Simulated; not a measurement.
System: rocksalt BN, space group Fm-3m (No. 225), 2 atoms in the primitive cell; at the first point, cubic a = 3.483 Å, relaxed at zero pressure beforehand. The cell is squeezed uniformly and kept in this structure, whether or not it stays the stable one. PBEsol, all-electron LAPW, no spin polarisation, no spin-orbit coupling, 15×15×15 k mesh.

How will the gap change from 0.1 GPa to 717 GPa?

The gap grows from 1.35 eV at 0.1 GPa to 6.57 eV at 717 GPa.

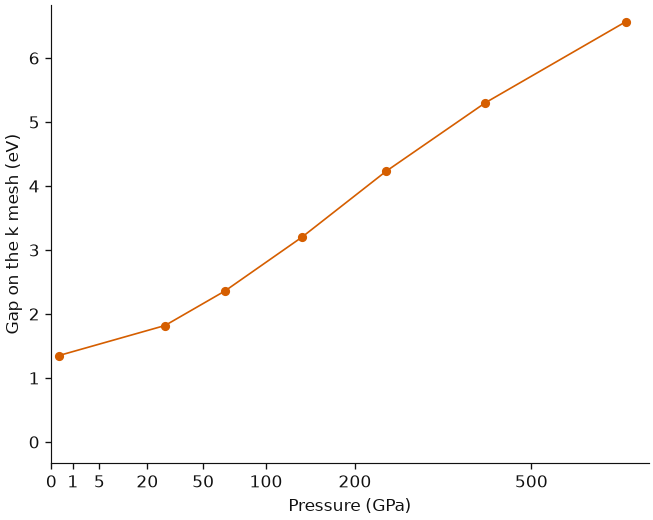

Smallest gap on the k mesh (the pressure axis goes as the square root).

```csv
pressure,gap (eV),V/V0
0.1 GPa,1.35,1.00
28 GPa,1.82,0.94
65 GPa,2.36,0.88
136 GPa,3.20,0.80
243 GPa,4.23,0.72
408 GPa,5.30,0.64
717 GPa,6.57,0.55
```

LDA, GGA and most meta-GGA functionals understate gaps. The usual form of BN is layered hexagonal. A mesh with an odd division misses points of the zone boundary, where band edges can lie.

Timing: 7 timed runs behind this (inputs of 2 atoms) needed 6.2 to 10 s of wall time each (median 8.4 s), on one thread of Arm Neoverse V2. The hosts were shared with other jobs. The program was a development build.
